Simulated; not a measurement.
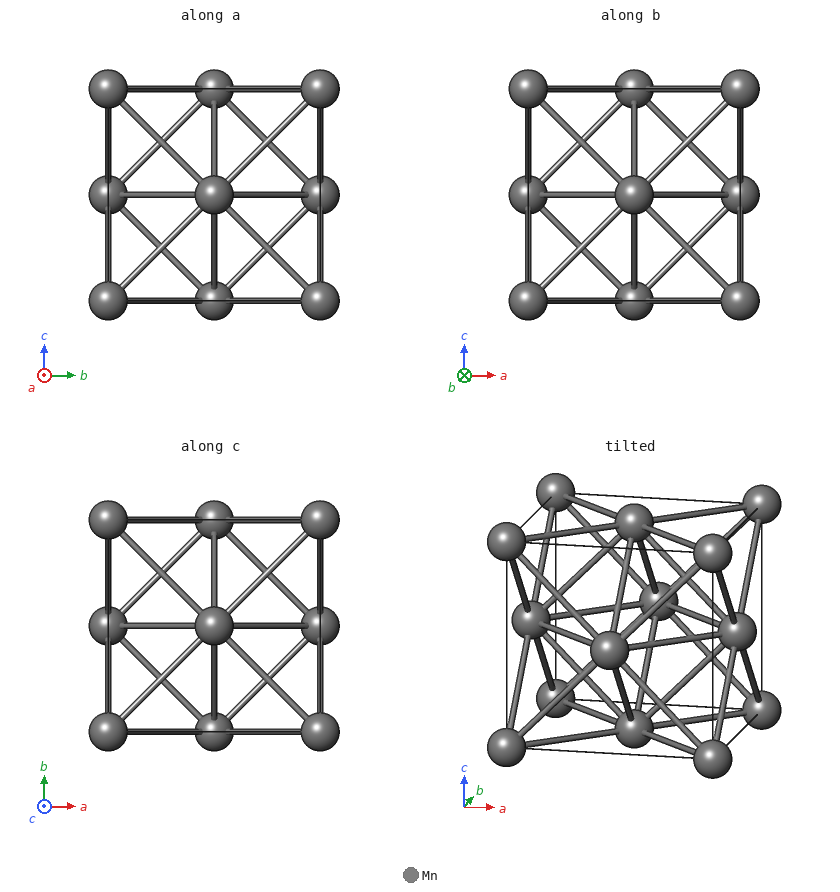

Ball-and-stick representation of a periodic structure, projected along the a axis, along the b axis, along the c axis and slightly off an axis. The conventional unit cell is outlined; an atom on or near a face, edge or corner is repeated at each equivalent position.

Lattice parameters: a = 3.503 Å, b = 3.503 Å, c = 3.503 Å, α = 90.00°, β = 90.00°, γ = 90.00°. Put a along x and b in the xy plane.

> Express the structure as a POSCAR file.

```
Mn
1.0
     3.503    0.000    0.000
     0.000    3.503    0.000
     0.000    0.000    3.503
Mn
4
Direct
  0.0000 0.0000 0.0000
  0.0000 0.5000 0.5000
  0.5000 0.0000 0.5000
  0.5000 0.5000 0.0000
```

It goes back to a structure type filled with this element by a generator (whether the element takes this form wasn't checked). The cell was then set to another volume. It went into a calculation with the program.

Timing: the PBE single point with spin-orbit coupling behind this took 30 s of wall time on 4 threads (processor not recorded). The program was a development build.
